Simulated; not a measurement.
System: Cu₃Ni, space group Pmmm (No. 47) (cell built by us, not taken from a database).

Input file:
```
crystal:
  lattice:
    - [2.5461957188, 0.0, 0.0]
    - [0.0, 3.5832282277, 0.0]
    - [0.0, 0.0, 5.1066557614]
  atoms:
    - { symbol: Cu, position: [0.5, 0.5, 0.2463197231] }
    - { symbol: Cu, position: [0.0, 0.0, 0.5] }
    - { symbol: Cu, position: [0.5, 0.5, 0.7536802769] }
    - { symbol: Ni, position: [0.0, 0.0, 0.0] }
basis:
  ecutwfc: 420
kpoints:
  mp_grid: { grid: [20, 14, 10] }
hamiltonian:
  xc: pbe
scf:
  occupations: { method: fermi_dirac, width: 0.15 }
output:
  eigenvalues: true
phonons:
  method: dfpt
  eigenvectors: true
```

Command:
```bash
dft run input.yaml --threads 1 --pin off --max-ram 2560MiB --backend cpu --events-out ev --progress --plain --runs-dir out
```

Computed with an electronic-structure code: harmonic phonon frequencies at the zone centre with atoms at rest in the given cell, without the long-range term of polar modes, the three translations left out, imaginary frequencies are negative; plane waves with PAW datasets, Γ-centred k mesh. Level: PBE, no spin polarisation.

```
       setting            value
   wave cutoff           420 eV
        k mesh         20×14×10
   occupations      Fermi–Dirac
smearing width          0.15 eV
      pressure            0 GPa
 phonon method  linear response
```

Predict the zone-centre optical phonon frequencies (the three acoustic modes are left out).

No frequency is imaginary, so the structure is stable to these displacements (zone-boundary modes weren't tested here). The highest mode lies at 255.2 cm⁻¹. The optical modes lie at 124.8, 125.6, 177.6, 180.9, 183.0, 183.6, 223.7, 225.4, 255.2 cm⁻¹.

| frequency (cm⁻¹) |
| --- |
| 124.8 |
| 125.6 |
| 177.6 |
| 180.9 |
| 183.0 |
| 183.6 |
| 223.7 |
| 225.4 |
| 255.2 |

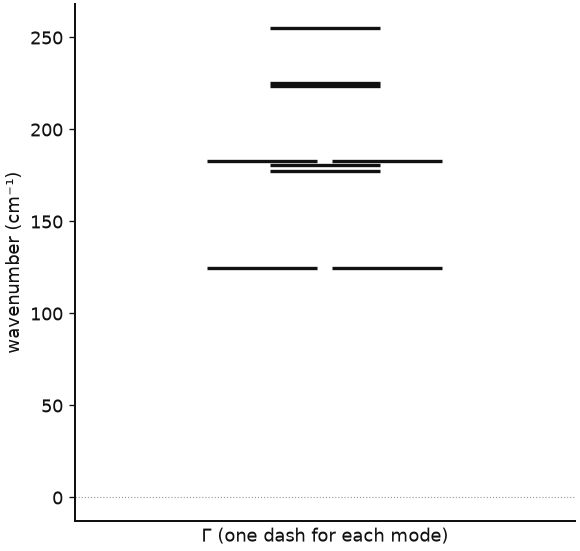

Keep in mind: metal sensitive to the k mesh; no spin polarisation, a magnetic state may lie lower.

The PBE phonon run behind this took 17 min of wall time on one thread of AMD EPYC 9R45 (Zen 5), with a peak memory of 1.5 GiB. The host was shared, so the time is rough. The program was a development build.
